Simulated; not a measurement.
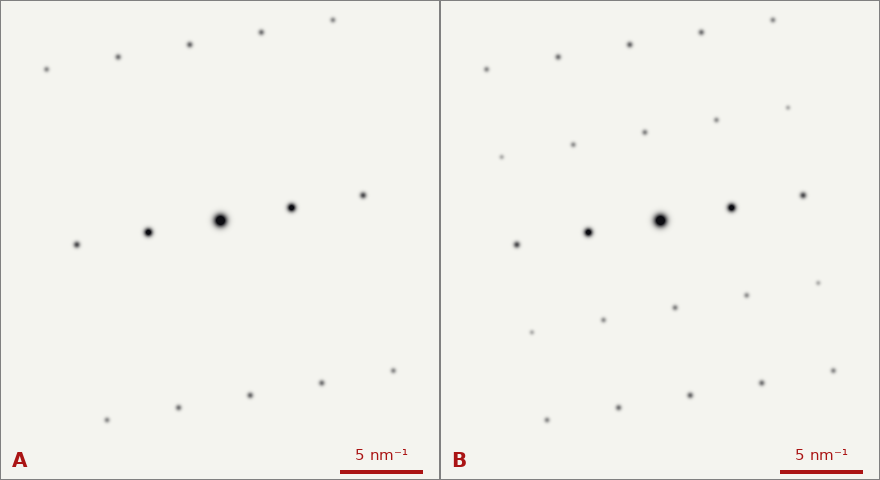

Two kinematic electron diffraction simulations (200 kV, B = 0.5 Å²) along [211] of TiAl, space group Pm-3m (No. 221), a = 3.173 Å. In one, Al and Ti are ordered as in the structure; in the other they share their sites at random (average scattering factor, positions unchanged, diffuse scattering left out). Structure: the geometry relaxed with DFT, PAW plane waves, r2scan; the starting structure was generated, so it need not be a known form of this composition.

**Which pattern belongs to the ordered crystal, and which reflections tell?**

B is ordered. It has superlattice reflections such as 1 -1 -1, 1 -2 0, 1 0 -2, 1 -3 1 (d = 1.83 Å for the first), whose structure factor is proportional to f(Al) − f(Ti); they vanish when the two elements are mixed, because the mixed crystal has a smaller primitive cell, and only the fundamental reflections remain.

Timing: the run behind this (2 atoms in its input) needed 15 s on 2 threads of Arm Neoverse V1, with a peak memory of 0.39 GiB. The host was shared, so the time is rough. The program was a development build.
